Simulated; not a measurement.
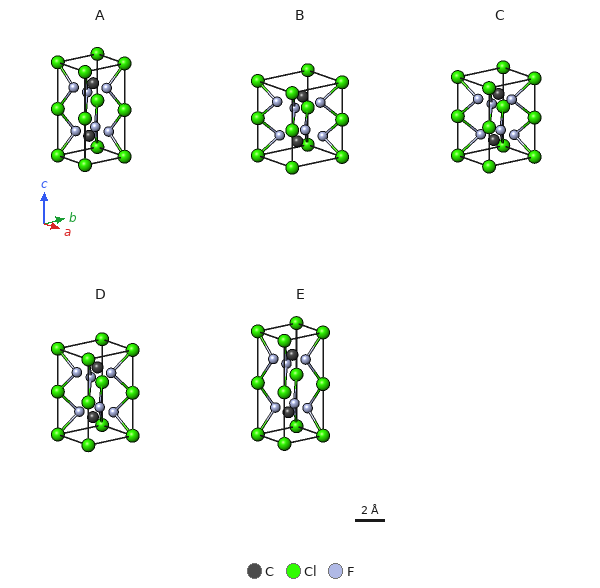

5 geometries from one relaxation of a crystal of CClF$_{3}$ (built on the KVCl3-194 type type), in shuffled order. Style: ball-and-stick. Shown: the cell of the calculation, slightly off an axis.

Level of theory: DFT, PBEsol, plane waves, PAW. Set-up: plane-wave cutoff 420 eV; k-point mesh 6 × 6 × 6; occupations fermi dirac; smearing width 0.03 eV; no spin polarisation; cell and atoms relaxed; force threshold 0.01 eV/Å; at most 120 steps.

Order the frames from highest to lowest energy.

Answer. B, C, D, A, E. They are steps 0, 3, 5, 10, 23, at +429 meV per atom, +324 meV per atom, +273 meV per atom, +121 meV per atom relative to the last. The energy falls by 429 meV per atom in 18 accepted moves (23 points after the start). Largest force component: 0.9 eV/Å at the start, 0.00027 eV/Å at the end. Pressure: 1.55 GPa at the start and 0.01 GPa at the end. The line search rejected the trial step at point 8 of the run, counted from 0. At 4 points the geometry stayed and the basis and grid were re-selected for the new cell (energy shift of 67.1 meV per atom at most each time). The largest moves relative to the cell, 0.041 Å, are those of F atoms. Cl and C stay in place. The drawn cell changes as follows: a = b 5.923 → 4.583 Å (−22.6 %), c 5.276 → 7.294 Å (+38.2 %); the volume changes by −17.2 %. Near-neighbour distances that change, for instance: Cl–Cl 2.638 → 3.647 Å, Cl–F 2.129 → 2.259 Å. The space group stays P6_3/mmc (No. 194). Cost: 62 s on 4 threads of Arm Neoverse V1, on a shared host, peak memory 0.56 GiB.

Limits of the set-up: without a dispersion correction the spacing of layers or molecules that only dispersion holds together is unreliable.
